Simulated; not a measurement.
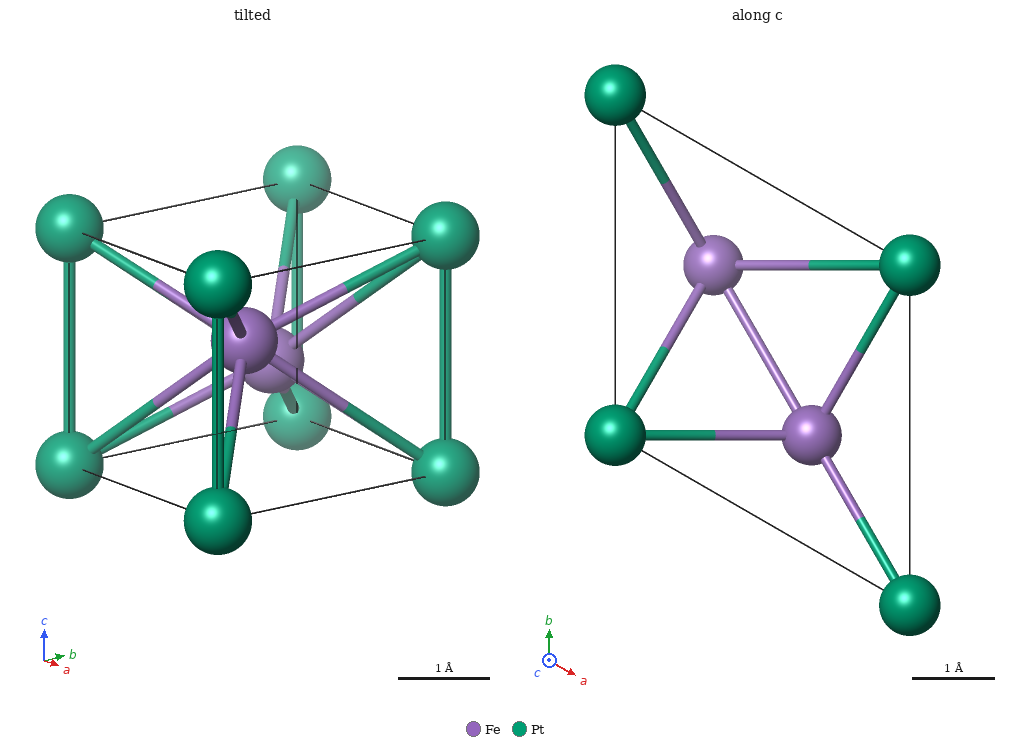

An orthographic ball-and-stick view of the structure, slightly off an axis and along the c axis. The lines enclose the conventional unit cell; boundary atoms appear with their images. Cell: a = 4.19 Å, b = 4.19 Å, c = 2.65 Å, α = 90.00°, β = 90.00°, γ = 120.00°.

The structure comes from a structure type filled with these elements by a generator (whether the compound takes this form wasn't checked). Earlier steps of the study, as a rule a relaxation of our own, may have changed the cell and positions, so they can lie some per cent off the listed ones. It went into a calculation with the program.

Characterise what is shown.

Answer. This is Fe$_{2}$Pt. The lattice is primitive hexagonal and the space group P-3m1 (No. 164). Content of the cell: 2 Fe, 1 Pt (Z = 1). Counting atoms within bonding range gives coordination numbers of Fe 11 and Pt 14.

Level of theory and settings: DFT PBE, scalar-relativistic, plane waves, PAW, 420 eV cutoff, k-point mesh 12×12×18, Gaussian smearing of 0.1 eV, collinear spins.

Which atoms carry magnetic moments in this run, and how do they order?

Answer. The state reached is ferromagnetic. Sizes: Fe 2.8 μB and Pt 0.5 μB; net moment 5.9 μB in the run's cell of 3 atoms.

What does the calculation say: metal or gapped?

Answer. No gap: in this calculation bands cross the Fermi level.

What net charge does each kind of atom have (Bader)?

Answer. Fe +0.42 e; Pt -0.84 e.

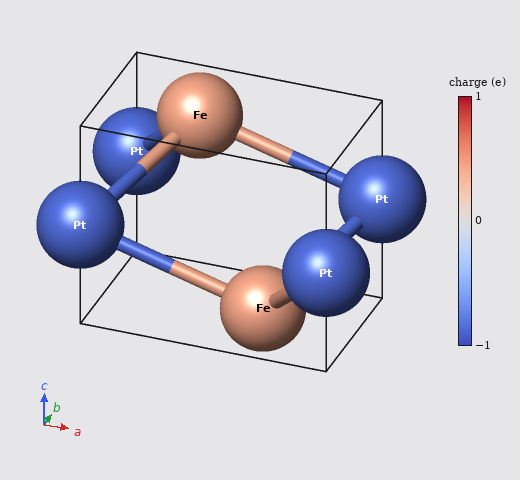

The atoms coloured by those charges. The run's cell of 3 atoms is drawn, so axes and origin can differ from the first picture.

Does this geometry sit at a stationary point of the energy?

Answer. Yes. All forces vanish to within 0.01 eV/Å. The pressure is 0.0 GPa, close to zero.

Run time: a run of the calculation behind this (3 atoms in its input, 2 SCF iterations) took 1.7 min of wall time on one thread of Intel Xeon Platinum 8223CL (Skylake/Cascade Lake), with a peak memory of 0.81 GiB. The command was `dft run input.yaml --threads 1 --pin off --max-ram 2560MiB --backend cpu --events-out ev --progress --plain --runs-dir out`. The host was shared, so the time is rough. The program was a development build.
